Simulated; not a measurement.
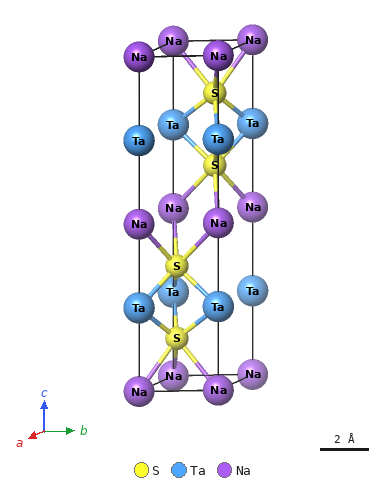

Shown here is a ball-and-stick view of the crystal, taken slightly off an axis. The lines enclose the conventional unit cell; boundary atoms appear with their images. Cell: a = 3.35 Å, b = 3.35 Å, c = 14.46 Å, α = 90.00°, β = 90.00°, γ = 120.00°.

The picture shows a generated cell, made by putting these elements into a known structure type (the compound may or may not exist in this form); the geometry isn't optimised. It went into a calculation with the program.

Caption:

The formula is NaTaS$_{2}$. The space group is P6_3/mmc (No. 194); the lattice is primitive hexagonal. The cell comprises 2 formula units: 2 Na, 2 Ta, 4 S. S is surrounded by three Ta and three Na in a distorted trigonal prismatic arrangement (about 2.5 Å to Ta, 2.8 Å to Na). Each Ta has six S in a trigonal prismatic arrangement at about 2.5 Å. Each Na has six S at about 2.8 Å. Some metal-metal contacts may not be counted. With all bonds counted the structure is a three-dimensional framework. Leaving out the bonds to Na, what remains is TaS2 layers parallel to (001).

Method used: DFT, PAW plane waves, r2SCAN. It ran with 500 eV cutoff, k-points about 0.24 Å⁻¹ apart, Gaussian smearing of 0.021 eV, no spin polarisation.

What does the calculation say: metal or gapped?

A semiconductor at this level, with a gap of 0.88 eV on the k-mesh.

List the Bader charges.

Na +0.84 e; Ta +1.61 e; S -1.23 e.

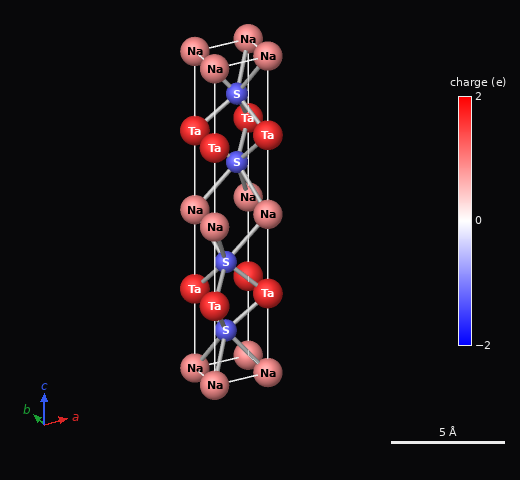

The atoms coloured by those charges. The run's cell of 8 atoms is drawn, so axes and origin can differ from the first picture.

Is this an equilibrium geometry for the method given?

No. The largest force is 0.18 eV/Å, on S. The pressure is 1.4 GPa. The stress isn't hydrostatic: its largest component is 2.5 GPa in size.

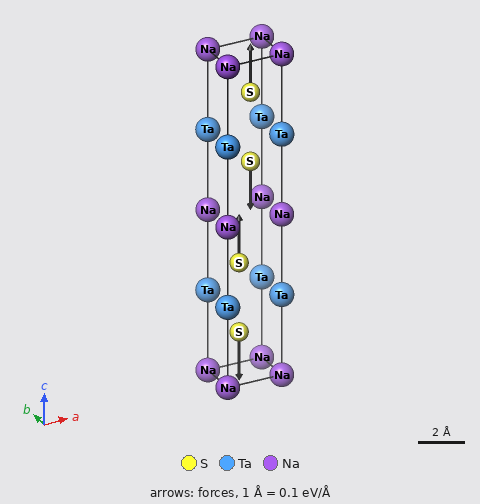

The forces as arrows. The run's cell of 8 atoms is drawn, so axes and origin can differ from the first picture.

Run time: the run behind this (8 atoms in its input) took 2.1 min on one thread (processor not recorded). The command was `dft run input.yaml --threads 1 --pin off --max-ram 2560MiB --backend cpu --events-out ev --progress --plain --runs-dir out`. The program was a development build.
